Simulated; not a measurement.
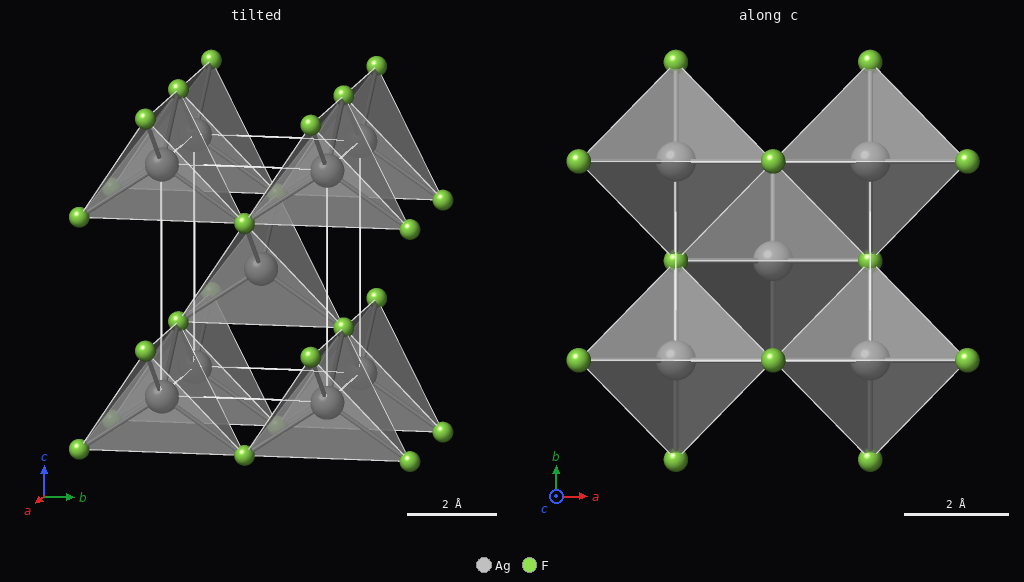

This polyhedral model is shown slightly off an axis and along the c axis. Thin lines show the conventional unit cell, with boundary atoms drawn in all their periodic places. Some neighbours outside the box are added.

AgF, space group Imm2 (No. 44), a = 3.739 Å, b = 3.825 Å, c = 5.348 Å, α = 90.00°, β = 90.00°, γ = 90.00°. Starting structure: a structure type filled with these elements by a generator (whether the compound takes this form wasn't checked). The cell was then strained or its atoms displaced on purpose. It went into a calculation with the program.

This one geometry was computed with an electronic-structure code (DFT, plane waves, PAW) at three levels of theory: r2SCAN, PBE and HSE06. It was relaxed with r2SCAN and then strained.

Which level gives the highest pressure at this volume, and what does that say about its equilibrium volume?

Answer. Highest: PBE (3.0 GPa), which points to the largest equilibrium volume. Lowest, with the smallest volume: r2SCAN (0.0 GPa). Levels within 0.5 GPa of each other can't be told apart.

How does the band gap change with the level of theory?

Answer. PBE: a gap of 0.06 eV, direct; r2SCAN: a gap of 0.38 eV, direct; HSE06: a gap of 1.85 eV, direct.

Collect the results in a table.

Answer.
| level | cutoff (eV) | k-mesh of the run's cell | gap (eV) | pressure (GPa) |
| --- | --- | --- | --- | --- |
| r2SCAN | 500 | 8×8×8 | 0.38 | 0.0 |
| PBE | 420 | 8×8×8 | 0.06 | 3.0 |
| HSE06 | 420 | 6×6×6 | 1.85 | 2.3 |

Gaps are taken on the k-mesh or band path of each run.

Wall-clock times with 2 atoms in the input: PBE single point, 1.9 s; r2SCAN single point, 4.6 s; HSE06 single point, 27 s. They ran on 4 threads (processor not recorded). The times give a sense of scale, and aren't a controlled comparison. The program was a development build.
